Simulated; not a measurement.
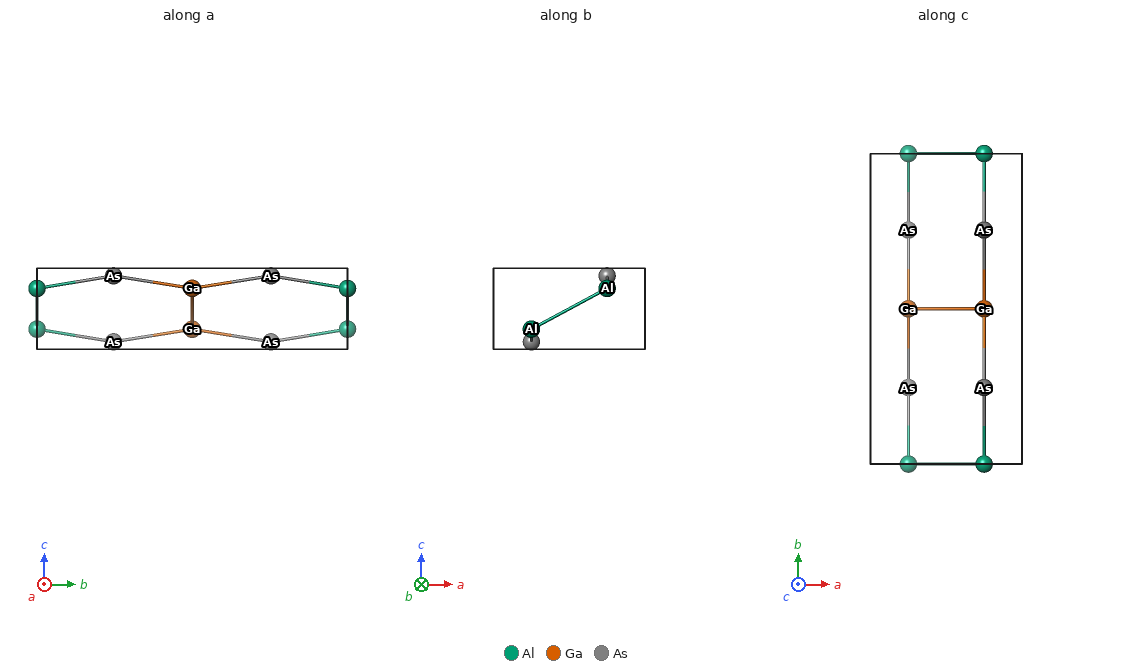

Ball-and-stick drawing of the structure, looking along the a axis, along the b axis and along the c axis. The lines enclose the conventional unit cell; boundary atoms appear with their images.

Lattice parameters: a = 5.205 Å, b = 10.668 Å, c = 2.773 Å, α = 90.00°, β = 90.00°, γ = 90.00°. Put a along x and b in the xy plane.

Set out the cell and atoms as a POSCAR file, with free fractional coordinates to two decimals.

```
Al Ga As
1.0
     5.205    0.000    0.000
     0.000   10.668    0.000
     0.000    0.000    2.773
Al Ga As
2 2 4
Direct
  0.25 0.00 0.25
  0.75 0.00 0.75
  0.25 0.50 0.25
  0.75 0.50 0.75
  0.75 0.75 0.91
  0.25 0.75 0.09
  0.25 0.25 0.09
  0.75 0.25 0.91
```

Its origin is a random cell made by a generator, so it need not be a real form of the compound. A relaxation with DFT PBE, scalar-relativistic, plane waves, PAW gave the geometry drawn.

Timing: the PBE cell relaxation behind this (8 atoms in its input) needed 2.3 min (wall time) on one thread of Intel Xeon Platinum 8559C (Emerald Rapids), with a peak memory of 0.99 GiB. The host was shared with other jobs. The program was a development build.
